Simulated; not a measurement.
# Geometry relaxation of Co

System: Co (Pm-3m, 1 atom in the cell).
Method: DFT PBE, scalar-relativistic, plane waves, PAW, no spin polarisation.

The structure was made by a generator, so it may or may not be a known phase.

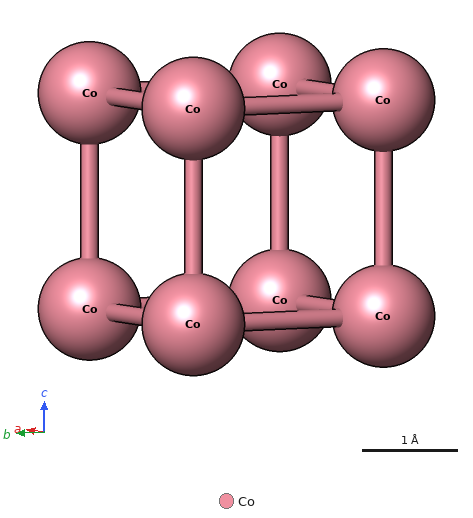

Figure 1. The structure as given in the input (ball-and-stick view of the cell of the calculation, seen at an oblique angle). An atom can appear more than once, as a periodic image.

Input
```yaml
crystal:
  lattice:
    - [2.2795040869, 0.0, 0.0]
    - [0.0, 2.2795040869, 0.0]
    - [0.0, 0.0, 2.2795040869]
  atoms:
    - { symbol: Co, position: [0.0, 0.0, 0.0] }
basis:
  ecutwfc: 420
kpoints:
  mp_grid: { grid: [24, 24, 24] }
hamiltonian:
  xc: pbe
scf:
  occupations: { method: gaussian, width: 0.1 }
output:
  forces: true
  stress: true
  eigenvalues: true
  write_density: true
  write_potential: true
  elf: true
  volumetric_format: npy
relax:
  adjacent_minimum: "off"
  f_tol: 0.01
  max_steps: 80
  cell: { stress_tol: 0.05 }
```

Run as:
```bash
dft run input.yaml --threads 1 --pin off --max-ram 2560MiB --backend cpu --events-out ev --progress --plain --runs-dir out
```

Log
```
Engine: dft, x86_64-unknown-linux-gnu
Pseudopotentials: kind: paw
Pseudopotential: Co, paw, valence charge 17, recommended cutoff 420 eV (normal), Co.paw
Functional definition: PBE
  parameter kappa = 0.804
  parameter beta = 0.06672455060314922
  exchange = pbe_x(kappa = kappa, mu = beta*pi^2/3)
  correlation = pbe_c(beta = beta)
Crystal: 1 atoms, lattice volume = 11.845 Å³
Basis set: ecut = 420 eV, 251 PW (Γ), exchange–correlation on 32×32×32 points (8 copies of the dense FFT grid, shifted against one another)
Bands: 13, of which v1, the nominal top of the filled ones, is band 9 counted from 1 (8 counted from 0)
Symmetry: 48 space group operations
Space group: Pm-3m (ITA 221), of the structure as read, at distance tolerance 2.3e-5 Å
k-points: 455 of 13824
Non-local potential: Co, projectors of the file, l = 0: 3, l = 1: 2, l = 2: 3, l = 3: 1
PAW form: soft (Blöchl's): semilocal exchange-correlation on the pseudo side does not see the compensation charge
PAW one-centre angular grid: Co, 590 points (default); XC on 64 Gauss nodes
Initial density: superposition of atomic densities (neutral atoms: chi_scale 0, normalization atom), corrected by the library's trained network
Initial wavefunctions: pseudopotential atomic-orbital guess
Functional: x = pbe(κ = 0.804, μ = 0.2195149727645171), c = pbe(β = 0.06672455060314922)
SCF iter   1: F=—  HF=-5125.104438 eV  |F-HF|=—  |Δ(HF+E_count)|=         —  Δρ=6.83e-3  dr2=3.25e-3  ethr=1.77e-3  ⟨swp⟩=5.0  Hψ=29872  notcnv=0
preconditioner: auto → none  [metal: Δε(μ)=0.003 eV  Ē_g=12.642 eV  σ=0.100 eV  W_gap=0.02  n_scr=6 (ndim 8)  ℏωp=32.4 eV  f_vac=0.000  D(μ)=2.83/eV (n_scr^D=56)  sad-step TF]
SCF iter   2: F=—  HF=-5125.104043 eV  |F-HF|=—  |Δ(HF+E_count)|=   3.95e-4  Δρ=3.15e-3  dr2=7.68e-4  ethr=1.91e-5  ⟨swp⟩=1.3  Hψ=10124  notcnv=0
SCF iter   3: F=—  HF=-5125.103911 eV  |F-HF|=—  |Δ(HF+E_count)|=   1.32e-4  Δρ=3.65e-4  dr2=1.22e-5  ethr=4.52e-6  ⟨swp⟩=1.9  Hψ=7317  notcnv=0  defer=1
SCF iter   4: F=—  HF=-5125.103877 eV  |F-HF|=—  |Δ(HF+E_count)|=   3.43e-5  Δρ=3.89e-5  dr2=5.98e-8  ethr=7.19e-8  ⟨swp⟩=2.2  Hψ=7468  notcnv=0  defer=1
iter 5 did not close the SCF: its close was put off for the readings that it lacked (scf_convergence_deferred on its scf_iter line)
SCF iter   5: F=-5125.103877 eV  HF=-5125.103877 eV  |F-HF|=1.64e-11  |Δ(HF+E_count)|=   1.51e-8  Δρ=1.30e-6  dr2=8.52e-11  ethr=3.52e-10  ⟨swp⟩=2.1  Hψ=8002  notcnv=0  defer=1
SCF iter   6: F=-5125.103877 eV  HF=-5125.103877 eV  |F-HF|=3.64e-12  |Δ(HF+E_count)|=  7.55e-11  Δρ=2.44e-7  dr2=1.52e-12  ethr=1.00e-12  ⟨swp⟩=4.9  Hψ=29830  notcnv=0
SCF 1 converged in 6 iterations: F = -5125.103877 eV  dr2 = 1.52e-12
  greatest PAW one-centre occupation: 1.000 electrons in one spin orbital (limit 2), on the Co atom at site 0 (counted from 0), in its partial waves of l = 1
relax step   1: F+E_penalty+E_count = -5125.10387716 eV  Δ(F+E_penalty+E_count) = +0.000e0 eV  max|allowed force component| = 0.000e0 eV/Å  Δτ_max = 0.0000 Å  P = +0.591 GPa  Ω = 11.845 Å³  (6 SCF iters, accepted)
Crystal: 1 atoms, lattice volume = 11.864 Å³
Initial density: handed on by an earlier stage of this run
Initial wavefunctions: those handed on with the density
iter 1 solved again at ethr=8.94e-9 eV; its pass at ethr=3.10e-3 eV (dr2=1.52e-6 eV) is discarded
SCF iter   1: F=—  HF=-5125.103948 eV  |F-HF|=—  |Δ(HF+E_count)|=         —  Δρ=1.77e-4  dr2=2.23e-6  ethr=8.94e-9  ⟨swp⟩=2.0  Hψ=38164  notcnv=0
preconditioner: auto → none  [metal: Δε(μ)=0.005 eV  Ē_g=12.652 eV  σ=0.100 eV  W_gap=0.03  n_scr=6 (ndim 8)  ℏωp=32.3 eV  f_vac=0.000  D(μ)=2.84/eV (n_scr^D=56)]
iter 2 did not close the SCF: its close was put off for the readings that it lacked (scf_convergence_deferred on its scf_iter line)
SCF iter   2: F=-5125.103913 eV  HF=-5125.103913 eV  |F-HF|=1.62e-8  |Δ(HF+E_count)|=   3.42e-5  Δρ=3.15e-5  dr2=5.72e-8  ethr=8.94e-9  ⟨swp⟩=2.6  Hψ=9290  notcnv=0
iter 3 did not close the SCF: its close was put off for the readings that it lacked (scf_convergence_deferred on its scf_iter line)
SCF iter   3: F=-5125.103913 eV  HF=-5125.103913 eV  |F-HF|=6.66e-9  |Δ(HF+E_count)|=   1.36e-8  Δρ=1.03e-5  dr2=3.50e-9  ethr=3.37e-10  ⟨swp⟩=2.0  Hψ=7820  notcnv=0
iter 4 did not close the SCF: its close was put off for the readings that it lacked (scf_convergence_deferred on its scf_iter line)
SCF iter   4: F=-5125.103913 eV  HF=-5125.103913 eV  |F-HF|=7.13e-10  |Δ(HF+E_count)|=   8.65e-9  Δρ=4.01e-6  dr2=9.76e-10  ethr=2.06e-11  ⟨swp⟩=2.0  Hψ=9800  notcnv=0
iter 5 did not close the SCF: its close was put off for the readings that it lacked (scf_convergence_deferred on its scf_iter line)
SCF iter   5: F=-5125.103913 eV  HF=-5125.103913 eV  |F-HF|=9.09e-13  |Δ(HF+E_count)|=  1.71e-10  Δρ=6.71e-8  dr2=1.77e-13  ethr=5.74e-12  ⟨swp⟩=2.1  Hψ=8902  notcnv=0
SCF iter   6: F=-5125.103913 eV  HF=-5125.103913 eV  |F-HF|=9.09e-13  |Δ(HF+E_count)|=  9.09e-13  Δρ=1.54e-8  dr2=4.54e-15  ethr=1.00e-12  ⟨swp⟩=3.4  Hψ=22154  notcnv=0
SCF 2 converged in 6 iterations: F = -5125.103913 eV  dr2 = 4.54e-15
relax step   2: F+E_penalty+E_count = -5125.10391348 eV  Δ(F+E_penalty+E_count) = -3.632e-5 eV  max|allowed force component| = 0.000e0 eV/Å  Δτ_max = 0.0000 Å  P = +0.284 GPa  Ω = 11.864 Å³  energy of the carried Pulay correction = -1.653e-5 eV  (6 SCF iters, accepted)
Crystal: 1 atoms, lattice volume = 11.882 Å³
iter 1 solved again at ethr=7.89e-9 eV; its pass at ethr=3.10e-3 eV (dr2=1.34e-6 eV) is discarded
SCF iter   1: F=—  HF=-5125.103949 eV  |F-HF|=—  |Δ(HF+E_count)|=         —  Δρ=1.66e-4  dr2=1.95e-6  ethr=7.89e-9  ⟨swp⟩=2.0  Hψ=38147  notcnv=0
preconditioner: auto → none  [metal: Δε(μ)=0.005 eV  Ē_g=12.637 eV  σ=0.100 eV  W_gap=0.03  n_scr=6 (ndim 8)  ℏωp=32.3 eV  f_vac=0.000  D(μ)=2.84/eV (n_scr^D=56)]
iter 2 did not close the SCF: its close was put off for the readings that it lacked (scf_convergence_deferred on its scf_iter line)
SCF iter   2: F=-5125.103914 eV  HF=-5125.103914 eV  |F-HF|=1.54e-8  |Δ(HF+E_count)|=   3.49e-5  Δρ=2.94e-5  dr2=5.04e-8  ethr=7.89e-9  ⟨swp⟩=2.6  Hψ=9325  notcnv=0
iter 3 did not close the SCF: its close was put off for the readings that it lacked (scf_convergence_deferred on its scf_iter line)
SCF iter   3: F=-5125.103914 eV  HF=-5125.103914 eV  |F-HF|=5.63e-9  |Δ(HF+E_count)|=   1.08e-8  Δρ=9.56e-6  dr2=3.02e-9  ethr=2.97e-10  ⟨swp⟩=2.0  Hψ=7818  notcnv=0
iter 4 did not close the SCF: its close was put off for the readings that it lacked (scf_convergence_deferred on its scf_iter line)
SCF iter   4: F=-5125.103914 eV  HF=-5125.103914 eV  |F-HF|=5.88e-10  |Δ(HF+E_count)|=   7.33e-9  Δρ=3.70e-6  dr2=8.29e-10  ethr=1.78e-11  ⟨swp⟩=2.0  Hψ=9800  notcnv=0
iter 5 did not close the SCF: its close was put off for the readings that it lacked (scf_convergence_deferred on its scf_iter line)
SCF iter   5: F=-5125.103914 eV  HF=-5125.103914 eV  |F-HF|=3.64e-12  |Δ(HF+E_count)|=  1.42e-10  Δρ=6.48e-8  dr2=1.79e-13  ethr=4.88e-12  ⟨swp⟩=2.1  Hψ=8918  notcnv=0
SCF iter   6: F=-5125.103914 eV  HF=-5125.103914 eV  |F-HF|=1.82e-12  |Δ(HF+E_count)|=  2.73e-12  Δρ=1.33e-8  dr2=3.41e-15  ethr=1.00e-12  ⟨swp⟩=3.4  Hψ=22022  notcnv=0
SCF 3 converged in 6 iterations: F = -5125.103914 eV  dr2 = 3.41e-15
relax step   3: F+E_penalty+E_count = -5125.10391418 eV  Δ(F+E_penalty+E_count) = -6.964e-7 eV  max|allowed force component| = 0.000e0 eV/Å  Δτ_max = 0.0000 Å  P = +0.002 GPa  Ω = 11.882 Å³  energy of the carried Pulay correction = -3.190e-5 eV  (6 SCF iters, accepted)
Initial wavefunctions: pseudopotential atomic-orbital guess (no wavefunctions were taken with the density)
iter 1 solved again at ethr=2.46e-9 eV; its pass at ethr=3.10e-3 eV (dr2=4.18e-7 eV) is discarded
SCF iter   1: F=—  HF=-5125.103982 eV  |F-HF|=—  |Δ(HF+E_count)|=         —  Δρ=2.20e-5  dr2=8.82e-9  ethr=2.46e-9  ⟨swp⟩=3.6  Hψ=49586  notcnv=0
SCF iter   2: F=—  HF=-5125.103947 eV  |F-HF|=—  |Δ(HF+E_count)|=   3.46e-5  Δρ=9.32e-6  dr2=1.21e-9  ethr=5.19e-11  ⟨swp⟩=2.1  Hψ=9367  notcnv=0
SCF iter   3: F=—  HF=-5125.103947 eV  |F-HF|=—  |Δ(HF+E_count)|=  2.09e-10  Δρ=2.13e-6  dr2=2.23e-10  ethr=7.13e-12  ⟨swp⟩=2.0  Hψ=9468  notcnv=0
iter 4 did not close the SCF: its close was put off for the readings that it lacked (scf_convergence_deferred on its scf_iter line)
SCF iter   4: F=-5125.103947 eV  HF=-5125.103947 eV  |F-HF|=4.55e-12  |Δ(HF+E_count)|=  3.27e-11  Δρ=3.75e-7  dr2=8.01e-12  ethr=1.31e-12  ⟨swp⟩=1.3  Hψ=7022  notcnv=0
iter 5 did not close the SCF: its close was put off for the readings that it lacked (scf_convergence_deferred on its scf_iter line)
SCF iter   5: F=-5125.103947 eV  HF=-5125.103947 eV  |F-HF|=9.09e-13  |Δ(HF+E_count)|=  1.82e-12  Δρ=1.34e-7  dr2=9.49e-13  ethr=1.00e-12  ⟨swp⟩=1.0  Hψ=5915  notcnv=0
iter 6 did not close the SCF: its close was put off for the readings that it lacked (scf_convergence_deferred on its scf_iter line)
SCF iter   6: F=-5125.103947 eV  HF=-5125.103947 eV  |F-HF|=1.82e-12  |Δ(HF+E_count)|=    0.00e0  Δρ=7.29e-9  dr2=2.33e-15  ethr=1.00e-12  ⟨swp⟩=1.0  Hψ=5915  notcnv=0
iter 7 did not close the SCF: its close was put off for the readings that it lacked (scf_convergence_deferred on its scf_iter line)
SCF iter   7: F=-5125.103947 eV  HF=-5125.103947 eV  |F-HF|=2.73e-12  |Δ(HF+E_count)|=  9.09e-13  Δρ=3.99e-9  dr2=7.07e-16  ethr=1.00e-12  ⟨swp⟩=1.0  Hψ=5915  notcnv=0
SCF iter   8: F=-5125.103947 eV  HF=-5125.103947 eV  |F-HF|=1.82e-12  |Δ(HF+E_count)|=  9.09e-13  Δρ=9.59e-10  dr2=3.17e-17  ethr=1.00e-12  ⟨swp⟩=2.0  Hψ=16761  notcnv=0
SCF 4 converged in 8 iterations: F = -5125.103947 eV  dr2 = 3.17e-17
relax step   4: F+E_penalty+E_count = -5125.10394744 eV  Δ(F+E_penalty+E_count) = -3.326e-5 eV  max|allowed force component| = 0.000e0 eV/Å  Δτ_max = 0.0000 Å  P = +0.004 GPa  Ω = 11.882 Å³  stress off target by 4.11e-3 GPa  SCF on the basis re-selected at this cell (its energy is not comparable with the rows above)  (8 SCF iters)
```

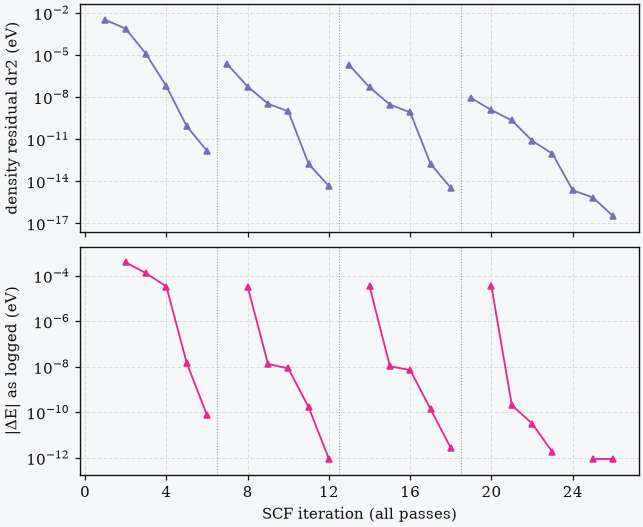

Figure 2. Convergence of the self-consistent field: density residual dr2 and size of the energy change against the SCF iteration. The dotted lines part the SCF passes of the relaxation: geometry steps, rejected trials and re-solves on a re-selected basis. The passes take 6, 6, 6 and 8 iterations.

```
basis re-selected at this cell: Δ(F+E_penalty+E_count) = -3.326e-5 eV, ΔP = +0.003 GPa vs the last step (what re-selecting the basis moved, of the pressure what is left beyond the Pulay correction that the steps carried, after the strain that the cell walked since its last selection, with what the two solves' SCF thresholds leave and, on support functions, any second-order correction that the steps lacked; it is no measure of the basis error at this ecutwfc). This SCF's stress stands 4.11e-3 GPa from its target on what of the cell is left free (relax.cell.stress_tol is 5.00e-2 GPa) and its largest allowed force component is 0.00e0 eV/Å (relax.f_tol is 1.00e-2 eV/Å): within both
SCF converged after 8 iterations
Free energy (F): -5125.103947 eV
Harris-Foulkes:  -5125.103947 eV  (|F-HF|=1.82e-12)
Internal energy: -5125.089734 eV  (E = F + TS)
E sigma→0 (E₀):  -5125.096841 eV
Entropy (-TS):   -0.014213 eV (-14.213 meV/atom)
Fermi energy:    16.666006 eV
--- Per-component energies (eV) ---
  E_band       = -274.372471
  E_kinetic    = 455.688285
  E_local      = -3060.321652  (includes V_loc(G=0)·N_el)
  E_nonlocal   = 457.372302
  E_hartree    = 1285.765613
  E_xc         = -158.469937
  E_vxc        = -204.469706  (∫ρ·V_xc dr)
  E_paw        = -1517.936291  (= ΣΔE_a)
  E_vpaw       = -494.173000  (= ΣTr[D̂ρ^β])
  E_aug_tail   = 0.000074  (compensation charges beyond the density's cutoff)
  E_ewald      = -2587.188129
  E_smearing   = -0.014213  (= −TS)
  E_closure    = 0.000000  (closes the sum)
  Σ components = -5125.103947   (vs F -5125.103947, Δ=0.00e0)
--- Forces (eV/Å), atoms counted from 1 ---
  atom   1  Co     0.00000000     0.00000000     0.00000000
  max |Σ_I F_I| component: 5.14e-34 eV/Å
--- Stress (GPa, compression-positive) ---
        0.004110      -0.000000       0.000000
       -0.000000       0.004110      -0.000000
        0.000000      -0.000000       0.004110
  P = ⅓ Tr σ = 0.0041 GPa (0.041 kbar)
--- Band table (eV; the first three rows and the last of 455) ---
  k-point 0: bands = ["-78.2226", "-41.2814", "-41.2814", "-41.2814", "8.3632", "13.0538", "13.0538", "17.1681", "17.1681", "17.1681", "36.7717", "36.7717", "36.7717"]
  k-point 1: bands = ["-78.2216", "-41.2887", "-41.2807", "-41.2807", "8.4179", "13.0627", "13.0823", "17.1427", "17.1427", "17.1701", "36.0033", "36.8469", "36.8469"]
  k-point 2: bands = ["-78.2188", "-41.3101", "-41.2789", "-41.2789", "8.5806", "13.0889", "13.1667", "17.0691", "17.0691", "17.1759", "34.4435", "37.0703", "37.0703"]
  k-point 454: bands = ["-78.0583", "-41.6045", "-41.6045", "-41.6045", "13.4031", "13.4031", "13.4031", "18.1530", "18.1530", "29.3829", "29.3829", "29.3829", "30.0538"]
--- Relaxed structure (3 steps of the walk, 3 accepted, 1 SCFs on fresh bases) ---
  F+E_penalty+E_count = -5125.10394744 eV   max|allowed force component| = 0.000e0 eV/Å   (the final SCF, on the basis selected at the relaxed cell)
  cell:  # Å, volume = 11.8820 Å³
    - [2.2818994796566012, 2.359264181874364e-33, 0.0]
    - [2.359264181874364e-33, 2.2818994796566012, 0.0]
    - [1.6049416203226967e-35, 0.0, 2.2818994796566012]
  atoms:
    - { symbol: Co, position: [0.0, 0.0, 0.0] }
```

Trajectory as extended XYZ (Å, eV, eV/Å), 4 frames, from step=1 to step=4
```
1
Lattice="2.2795 0.0000 0.0000 0.0000 2.2795 0.0000 0.0000 0.0000 2.2795" Properties=species:S:1:pos:R:3:forces:R:3 step=1 energy=-5125.10388 pressure_GPa=0.59
Co    0.0000    0.0000    0.0000    0.0000   0.0000   0.0000
1
Lattice="2.2807 0.0000 0.0000 0.0000 2.2807 0.0000 0.0000 0.0000 2.2807" Properties=species:S:1:pos:R:3:forces:R:3 step=2 energy=-5125.10391 pressure_GPa=0.28
Co    0.0000    0.0000    0.0000    0.0000   0.0000   0.0000
1
Lattice="2.2819 0.0000 0.0000 0.0000 2.2819 0.0000 0.0000 0.0000 2.2819" Properties=species:S:1:pos:R:3:forces:R:3 step=3 energy=-5125.10391 pressure_GPa=0.00
Co    0.0000    0.0000    0.0000    0.0000   0.0000   0.0000
1
Lattice="2.2819 0.0000 0.0000 0.0000 2.2819 0.0000 0.0000 0.0000 2.2819" Properties=species:S:1:pos:R:3:forces:R:3 step=4 energy=-5125.10395 pressure_GPa=0.00
Co    0.0000    0.0000    0.0000    0.0000   0.0000   0.0000
```

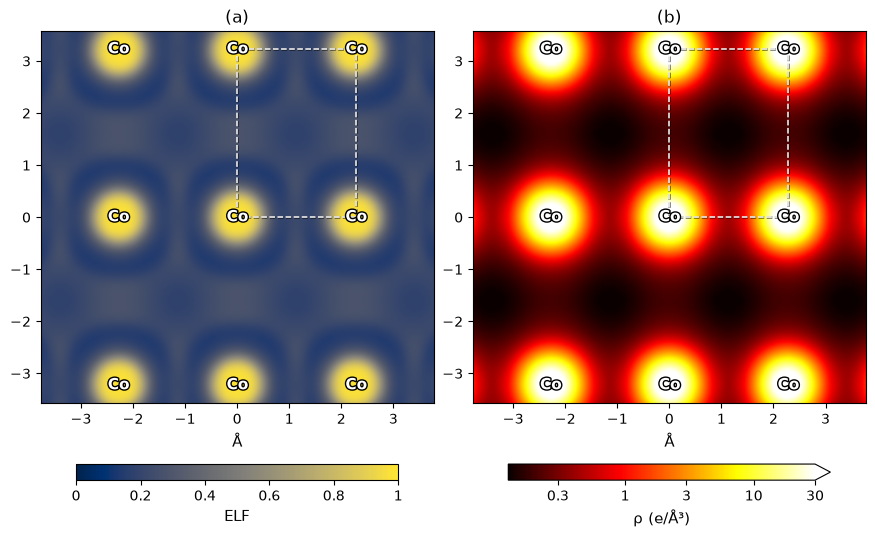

Figure 3. (a) electron localisation function; (b) valence pseudo-density on the (101) plane of the conventional cell. Co–Co (2.28 Å): ρ at the midpoint is about 0.43 e/Å³; the ELF is about 0.20 at the midpoint; no localised pair between them. Away from the nuclei the density in this plane falls to 0.12 e/Å³ at its lowest. The strong features right at Co lie inside the PAW spheres (semicore, d or f shells) and say nothing about bonding. The plotted fields are those of the smooth pseudo-waves, so they aren't physical inside the PAW spheres.

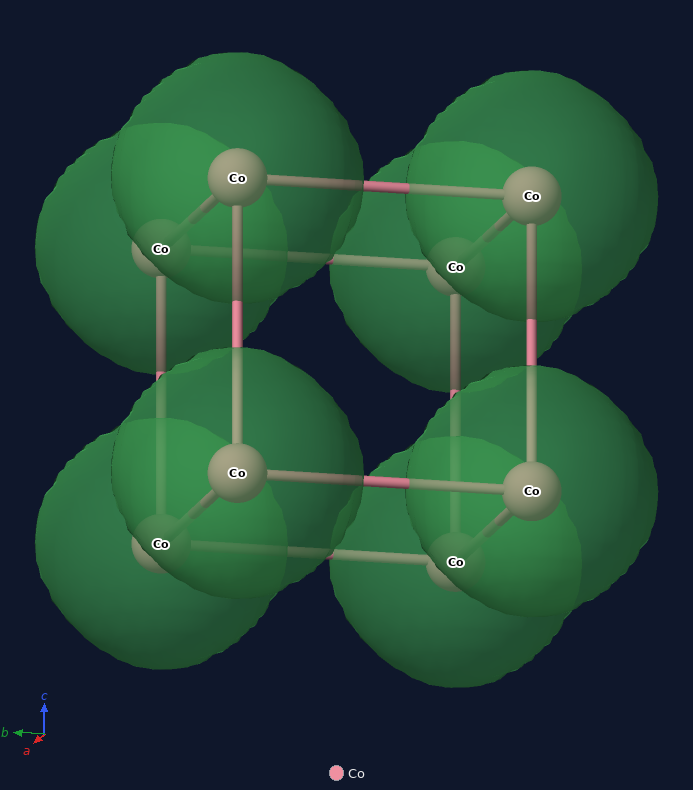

Figure 4. Isosurface of the valence pseudo-density at 0.6 e/Å³ (green), seen at an oblique angle. Sticks mark near contacts. The outline is the cell set on symmetry axes. At this value the density breaks into separate islands; it holds about 85 % of the electrons treated as valence (semicore included). It is pinched off along the Co–Co (2.28 Å) contacts. On the grid the lowest density along these lines, outside the cores, is 0.43 e/Å³ (Co–Co, 2.28 Å).

Summary

```tsv
quantity	value
outcome	converged
space group (tolerance 0.01 Å)	Pm-3m (221)
electrons treated	17
free energy	−5125.1039 eV
Fermi energy	16.666 eV
gap on the k-point mesh	none (metallic)
pressure	0.00 GPa
final volume	11.88 Å³
largest force (length of the vector) at the end	under 0.001 eV/Å
final cell	a = 2.282 Å, b = 2.282 Å, c = 2.282 Å, α = 90.00°, β = 90.00°, γ = 90.00°
hardware	1 thread of Intel Xeon @ 2.50GHz (Skylake/Cascade Lake), 189 GiB of memory available, shared host
wall time	39 s
peak memory	0.4 GiB
```

Remarks

The run has no spin polarisation, so a magnetic state may lie lower.
